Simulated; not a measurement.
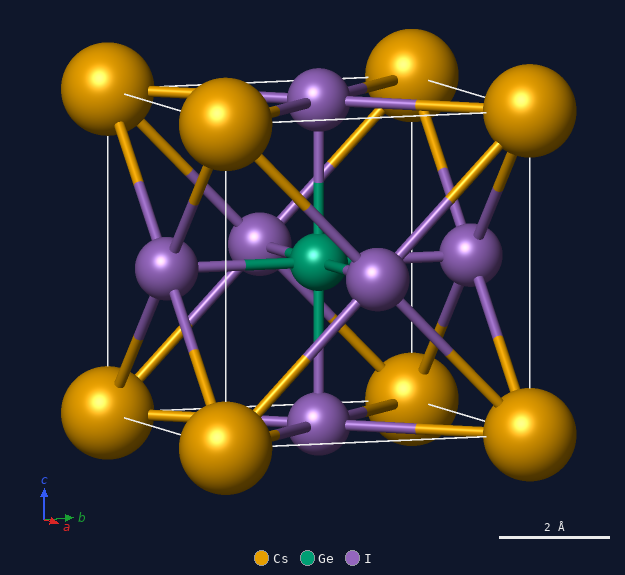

View slightly off an axis, drawn as a ball-and-stick model. One unit cell is framed, with atoms on its boundary repeated.

CsGeI3, a = 5.991 Å, b = 5.962 Å, c = 5.962 Å, α = 90.00°, β = 90.00°, γ = 90.00°. Strictly the space group is P4/mmm (No. 123, within 0.01 Å). It is a distorted form of a primitive cubic structure, space group Pm-3m (No. 221) within 0.25 Å: cubic perovskite. The structure was taken from a structure type filled with these elements by a generator (whether the compound takes this form wasn't checked). The cell was then strained or its atoms displaced on purpose. It went into a calculation with the program.

This one geometry was computed with an electronic-structure code (DFT, plane waves, PAW) at three levels of theory: r2SCAN, HSE06 and PBE. It was relaxed with r2SCAN and then strained.

Question: How does the band gap change with the level of theory?

Answer: PBE: a gap of 0.56 eV, direct; r2SCAN: a gap of 0.63 eV, direct; HSE06: a gap of 0.94 eV, direct.

Question: Collect the results in a table.

Answer:
| level | cutoff (eV) | k-mesh of the run's cell | gap (eV) | pressure (GPa) |
| --- | --- | --- | --- | --- |
| r2SCAN | 500 | 4×4×4 | 0.63 | -0.1 |
| HSE06 | 420 | 4×4×4 | 0.94 | 0.0 |
| PBE | 420 | 4×4×4 | 0.56 | 0.4 |

Gaps are taken on the k-mesh or band path of each run.

Wall times with 5 atoms in the input: PBE single point, 1.9 s; r2SCAN single point, 3.6 s; HSE06 single point, 81 s. They ran on 4 threads of Intel Xeon 6975P-C (Granite Rapids). Launch command: `dft run input.yaml --threads 4 --pin off --max-ram 4608MiB --backend cpu --events-out ev --progress --plain --runs-dir out`. Each time covers all that its run computed. The hosts were shared, and the program was a development build.
